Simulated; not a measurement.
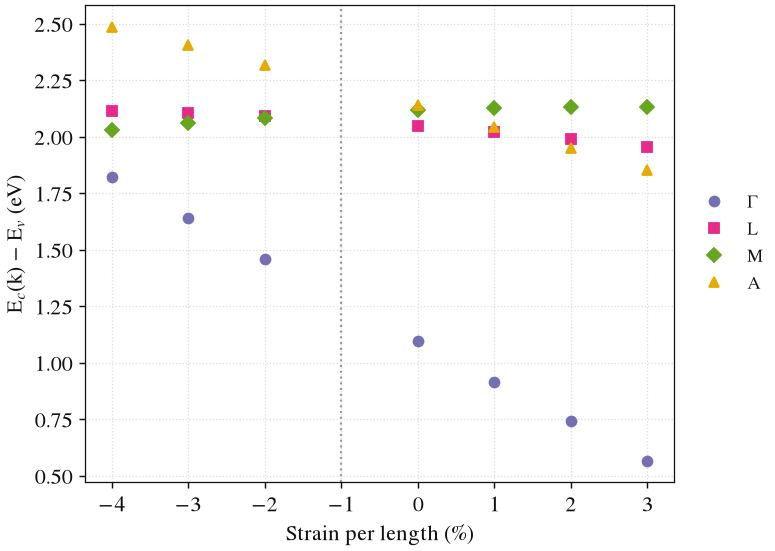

Lowest conduction level at each named k point, counted from the valence-band top at Γ. The names follow the standardised cell of this lattice; in reduced coordinates of the cell that was run, L is (0.5, 0, 0.5), M is (0.5, 0, 0) and A is (0, 0, 0.5). One run is left out (dotted line).

System: wurtzite InP, space group P6_3mc, 4 atoms in the cell, relaxed with r2SCAN; unstrained, a = 4.170 Å, c = 6.845 Å (hexagonal axes). All lengths are scaled by the strain listed, and the atoms are relaxed again with r2SCAN. Points keep the names and reduced coordinates of the unstrained primitive cell. Method: r2SCAN, built-in PAW set, no spin polarisation, no spin-orbit coupling, 12×12×4 k mesh, 500 eV cutoff, fixed occupations.

```csv
strain,Γ (eV),L (eV),M (eV),A (eV)
−4 %,1.82,2.12,2.03,2.49
−3 %,1.64,2.11,2.06,2.41
−2 %,1.46,2.09,2.08,2.32
0 %,1.10,2.05,2.12,2.14
+1 %,0.92,2.02,2.13,2.04
+2 %,0.74,1.99,2.13,1.95
+3 %,0.57,1.96,2.13,1.85
```

### What does the missing run, at −1 %, give?

Fits through the other points give 1.28 eV at Γ (a straight line), 2.07 eV at L (a parabola), 2.10 eV at M (a parabola) and 2.22 eV at A (a straight line). The run itself gives 1.28, 2.07, 2.10 and 2.23 eV, within 0.01 eV of the estimates.

### Which of these conduction levels is lowest, and does that change?

The lowest is the one at Γ, over the whole range, so among these points the gap stays direct.

### How fast do the levels move with strain?

Straight lines through the points have slopes of −180 at Γ, −23 at L, +14 at M and −91 at A (meV for each 1 % of strain).

Spin-orbit coupling is left out, which matters for In. The PAW data sets were made with another functional. LDA, GGA and most meta-GGA functionals understate gaps. The usual form of InP is zincblende.

Time and hardware: 8 timed runs behind this (r2SCAN single point; inputs of 4 atoms) took 7.4 to 13 s of wall time each (median 11 s), on 2 to 4 threads of AMD EPYC 7R13 (Zen 3) or Arm Neoverse V2. Launch command of the longest: `dft run input.yaml --threads 2 --pin off --max-ram 20275MiB --backend cpu --events-out ev --progress --plain --runs-dir out`. The hosts were shared, so the times are rough. The program was a development build.
